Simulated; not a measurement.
```cif
data_structure
_symmetry_space_group_name_H-M 'P 1'
_symmetry_Int_Tables_number 1
_cell_length_a 3.9993
_cell_length_b 3.9993
_cell_length_c 10.2025
_cell_angle_alpha 90.000
_cell_angle_beta 90.000
_cell_angle_gamma 90.000
_cell_volume 163.18
loop_
_atom_site_label
_atom_site_type_symbol
_atom_site_fract_x
_atom_site_fract_y
_atom_site_fract_z
_atom_site_occupancy
Sn1 Sn 0.00000 0.00000 0.00000 1
Sn2 Sn 0.50000 0.50000 0.50000 1
Sn3 Sn 0.00000 0.50000 0.25000 1
Sn4 Sn 0.50000 0.00000 0.75000 1
O1 O 0.00000 0.50000 0.45366 1
O2 O 0.50000 0.00000 0.95366 1
O3 O 0.00000 0.00000 0.20366 1
O4 O 0.50000 0.50000 0.70366 1
O5 O 0.00000 0.50000 0.04634 1
O6 O 0.50000 0.00000 0.54634 1
O7 O 0.00000 0.00000 0.79634 1
O8 O 0.50000 0.50000 0.29634 1
```

Space group I4₁/amd; a cell that goes back to a database of computed crystals (as listed there, or changed since), not necessarily the ambient phase; started from the anatase host prototype, which need not be the ambient phase; computed pressure about 7 GPa in this cell.

Computed with an electronic-structure code, DFT, PBE, plane waves, PAW.

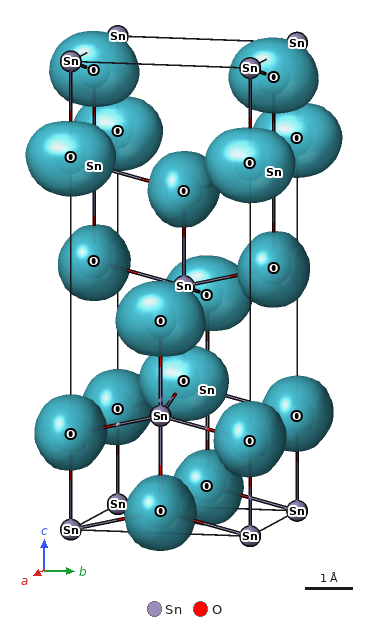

SnO2. Isosurface of the electron localisation function at 0.7 (cyan), seen slightly off an axis. Only the valence region is drawn (cores and ρ < 0.01 e/Å³ removed). Sticks mark near contacts.

Core electrons are frozen (PAW), and the valence fields are smoothed inside the atomic spheres.

Question: What do the ELF domains correspond to?

Answer: At this value the surface marks out eight regions wrapped around O (the valence shell of each), counted in one cell of 12 atoms. Regions shared between cells count once. Profiles from the grid: Sn–O (2.05 Å): the ELF peaks at about 0.80 in the valence shell of O, 0.6 Å from its nucleus, and is about 0.25 at the midpoint (no localised pair shows between them).

Timing: the PBE band structure behind this (6 atoms in its input) took 8.5 s of wall time on 2 threads of AMD EPYC 7R13 (Zen 3), with a peak memory of 0.72 GiB. Launch command: `dft run input.yaml --threads 2 --pin off --max-ram 20275MiB --backend cpu --events-out ev --progress --plain --runs-dir out`. The machine was shared, and the program was a development build.
